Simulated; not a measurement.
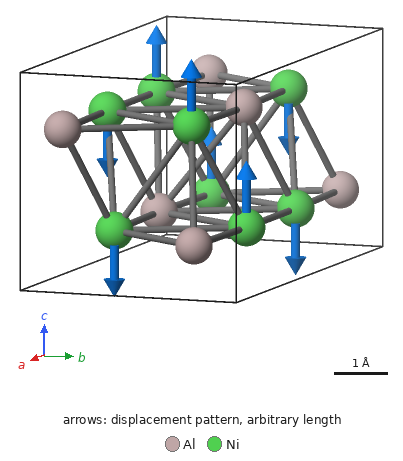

Lattice vibrations of crystalline AlNi2 (a generated structure), space group Cmcm (No. 63), at the zone centre. The optical levels lie at 139, 147, 163, 191, 195, 210, 211, 224, 226, 269, 277, 293, 320, 344, 366 cm⁻¹. One mode is drawn. Displacements are drawn as blue arrows; their common scale and sign are arbitrary. Style: ball-and-stick. Shown: the conventional cell (2 times the calculation's cell), slightly off an axis. Lengths and directions refer to the drawn axes.

Method: DFT PBE, scalar-relativistic, plane waves, PAW. Settings: plane-wave cutoff 420 eV; k-point mesh 10 × 10 × 10; occupations fermi dirac; smearing width 0.15 eV; no spin polarisation.

The frequencies depend somewhat on the k-mesh and the smearing.

To which level does it belong?

Answer. The level at 163 cm⁻¹. This is the A_u mode, optical level 3 of 15, counted from below, silent by symmetry (neither infrared- nor Raman-active). The Al atoms stay at rest; all motion is along c; atoms of one kind move against one another, with no net shift of their sublattice.

Timing: the PBE phonon run behind this took 25 min (wall time) on 4 threads of Arm Neoverse V1, with a peak memory of 2.9 GiB. Command: `dft run input.yaml --threads 4 --pin off --max-ram 8192MiB --backend cpu --events-out ev --progress --plain --runs-dir out`. The host was shared with other jobs. The program was a development build.
